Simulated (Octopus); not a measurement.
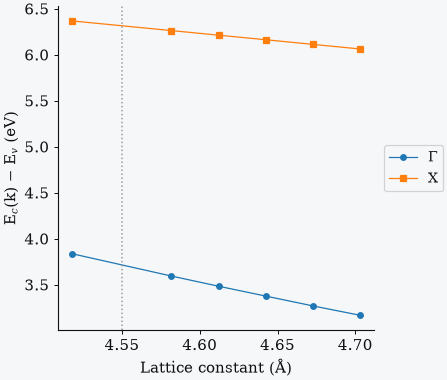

Lowest conduction level at each named k point, counted from the valence-band top at Γ. One run is left out (dotted line).

System: zincblende MgO, space group F-43m, 2 atoms in the primitive cell. The cell is scaled uniformly. Computed with Octopus 16.4: PBE, pseudodojo_pbe (PseudoDojo 0.5, PBE), no spin polarisation, no spin-orbit coupling, 10×10×10 k mesh, Fermi-Dirac smearing of 0.05 eV.

| cell | Γ (eV) | X (eV) |
| --- | --- | --- |
| a = 4.518 Å | 3.84 | 6.37 |
| a = 4.581 Å | 3.60 | 6.26 |
| a = 4.612 Å | 3.48 | 6.21 |
| a = 4.643 Å | 3.38 | 6.16 |
| a = 4.673 Å | 3.27 | 6.11 |
| a = 4.703 Å | 3.17 | 6.06 |

Question: What does the missing run, at a = 4.550 Å, give?

Answer: Fits through the other points against the logarithm of the volume give 3.71 eV at Γ and 6.31 eV at X (straight lines). The run itself gives 3.71 and 6.31 eV, within 0.01 eV of the estimates.

Question: Which of these conduction levels is lowest, and does that change?

Answer: The lowest is the one at Γ, over the whole range, so among these points the gap stays direct.

LDA, GGA and most meta-GGA functionals understate gaps. The usual form of MgO is rocksalt.

Run times: 7 timed runs behind this (PBE equation of state; inputs of 2 atoms) took 2.9 to 3 min of wall time each (median 3 min), on one thread of Arm Neoverse V2. Launch command: `OMP_NUM_THREADS=1 octopus > out.log`. The hosts were shared with other jobs.
